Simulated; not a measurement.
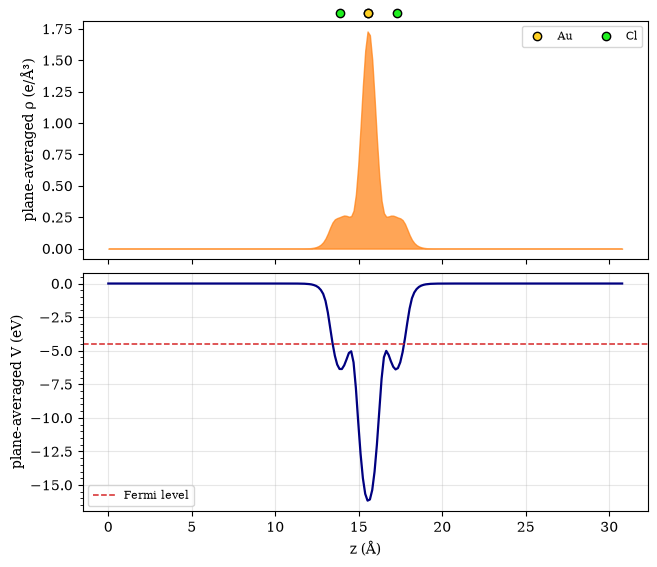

AuCl. Plane average of the electrostatic potential energy of an electron and of the valence pseudo-density across the slab. Circles mark the heights of the atoms.

A structure generated by program, which may or may not match a known phase.

Theory: DFT PBE, scalar-relativistic, plane waves, PAW.

In a PAW calculation such maps are meaningful between the atoms, not at the nuclei.

```
CELL_PARAMETERS angstrom
4.43873 -0.01406 0.00000
-0.01406 4.43873 0.00000
0.00000 0.00000 30.91015
ATOMIC_POSITIONS crystal
Au 0.00000 0.00000 0.29117
Au 0.50000 0.50000 0.29117
Cl 0.75000 0.25000 0.34699
Cl 0.25000 0.75000 0.23534
```

Question: How far above the Fermi level of the calculation is the vacuum level?

Answer: 4.5 eV. The slab has a gap, so where the Fermi level lies in it, or at its edge, is a convention, and this isn't a work function in the metallic sense.

Question: What are the slab's thickness and the vacuum gap?

Answer: The outermost nuclei are 3.5 Å apart, in 3 atomic planes; the rest of the cell's height, 27.5 Å, is vacuum.

Cost: the PBE single point behind this (4 atoms in its input) needed 2.7 min (wall time) on one thread of Arm Neoverse N1, with a peak memory of 0.76 GiB. Launch command: `dft run input.yaml --threads 1 --pin off --max-ram 2048MiB --backend cpu --events-out ev --progress --plain --runs-dir out`. The host was shared, so the time is rough. The program was a development build.
